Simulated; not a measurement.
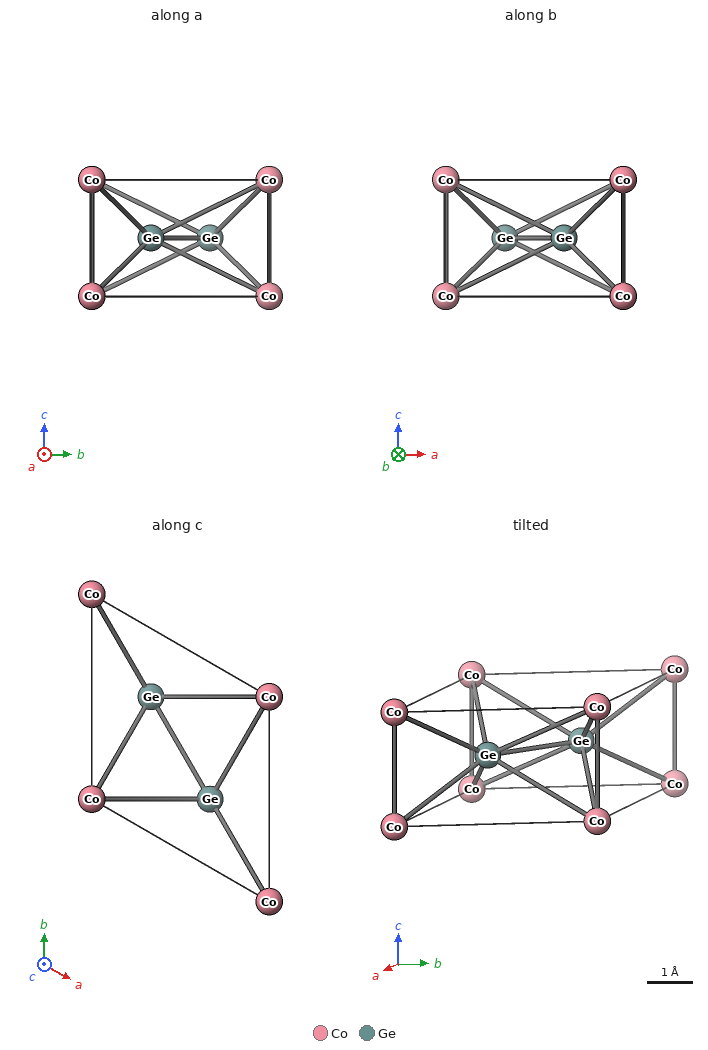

Drawn in the ball-and-stick manner and seen along the a axis, along the b axis, along the c axis and slightly off an axis. The edges of the conventional unit cell are marked.

Lattice parameters: a = 4.564 Å, b = 4.564 Å, c = 2.600 Å, α = 90.00°, β = 90.00°, γ = 120.00°.

Record the structure as a table of Wyckoff sites.

Answer. Space group P6/mmm (No. 191).
```json
{"atom": "Co", "site": "1a", "x": "0.0000", "y": "0.0000", "z": "0.0000"}
{"atom": "Ge", "site": "2d", "x": "0.3333", "y": "0.6667", "z": "0.5000"}
```

Starting structure: a structure type filled with these elements by a generator (whether the compound takes this form wasn't checked). Earlier steps of the study may have refined or changed the cell and positions. It went into a calculation with the program.

The run behind this (3 atoms in its input, 2 SCF iterations) needed 62 s of wall time on one thread of Intel Xeon at 2.7 GHz, with a peak memory of 0.65 GiB. The host was shared, and the program was a development build.
